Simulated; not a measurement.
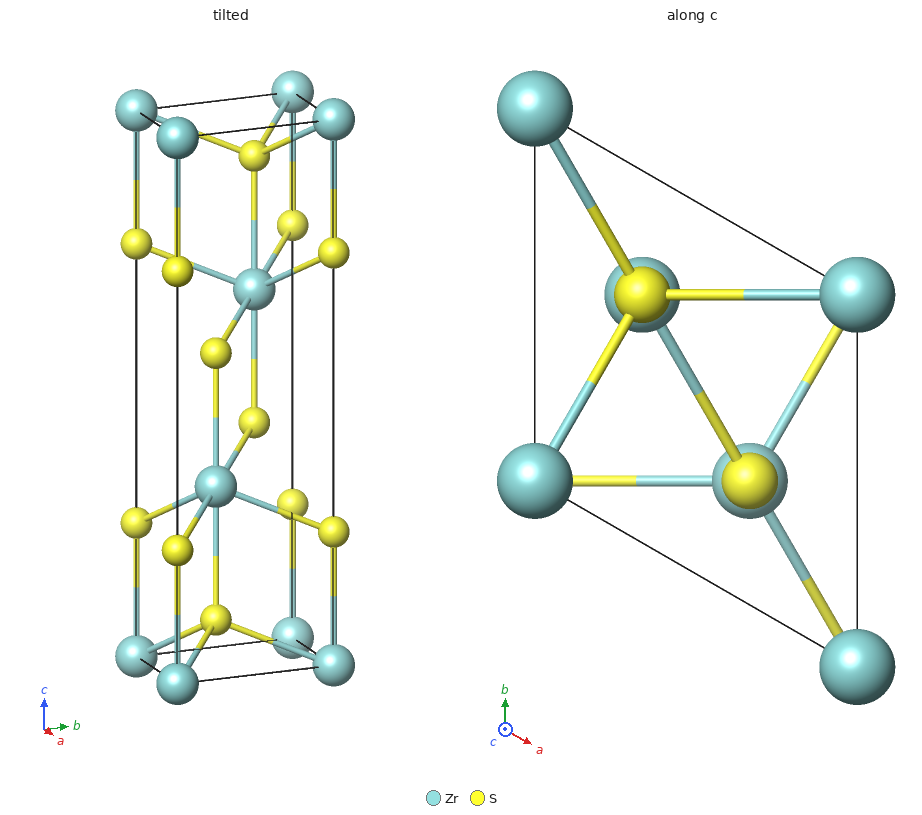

This ball-and-stick model is shown slightly off an axis and along the c axis. The conventional unit cell is outlined; an atom on or near a face, edge or corner is repeated at each equivalent position. Cell: a = 4.31 Å, b = 4.31 Å, c = 11.41 Å, α = 90.00°, β = 90.00°, γ = 120.00°.

Starting structure: a random cell made by a generator, so it need not be a real form of the compound. Earlier steps of the study may have refined or changed the cell and positions. It was run through an electronic-structure code as a DFT input.

### What structure is drawn here?

Chemical formula ZrS2. Space group R-3m (No. 166), lattice rhombohedral (trigonal R). It has 9 atoms to the cell (3 Zr, 6 S). The Zr atoms are each bonded to eight S in a cubic arrangement at about 2.7 to 2.8 Å. S is linked to four Zr in a tetrahedral arrangement at about 2.7 to 2.8 Å. The bonds build a three-dimensional framework.

The calculation used DFT PBE, scalar-relativistic, plane waves, PAW, with a basis cut at 420 eV, k-points about 0.15 Å⁻¹ apart, Gaussian smearing of 0.1 eV, no spin polarisation.

### Is the electronic structure metallic or gapped?

No gap: in this calculation bands cross the Fermi level.

### List the Bader charges.

Zr +2.11 e; S -1.05 e.

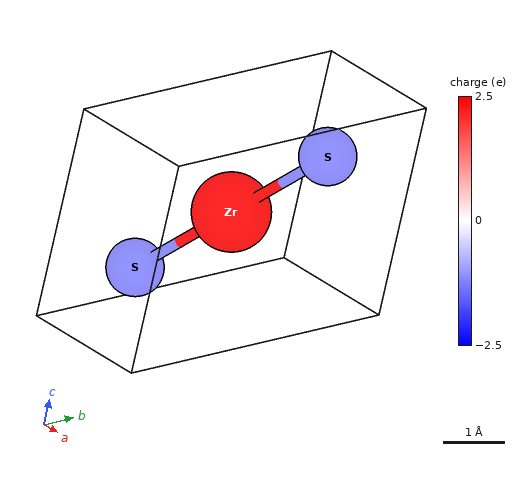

The atoms coloured by those charges. The run's cell of 3 atoms is drawn in a reduced setting, so axes and origin can differ from the first picture.

### Is this the optimised geometry for these settings?

Yes. All forces vanish to within 0.01 eV/Å. The pressure is 0.0 GPa, close to zero.

Timing: the PBE single point behind this (3 atoms in its input) needed 44 s on one thread of Intel Xeon at 2.7 GHz, with a peak memory of 0.56 GiB. Command: `dft run input.yaml --threads 1 --pin off --max-ram 2560MiB --backend cpu --events-out ev --progress --plain --runs-dir out`. The host was shared, so the time is rough. The program was a development build.
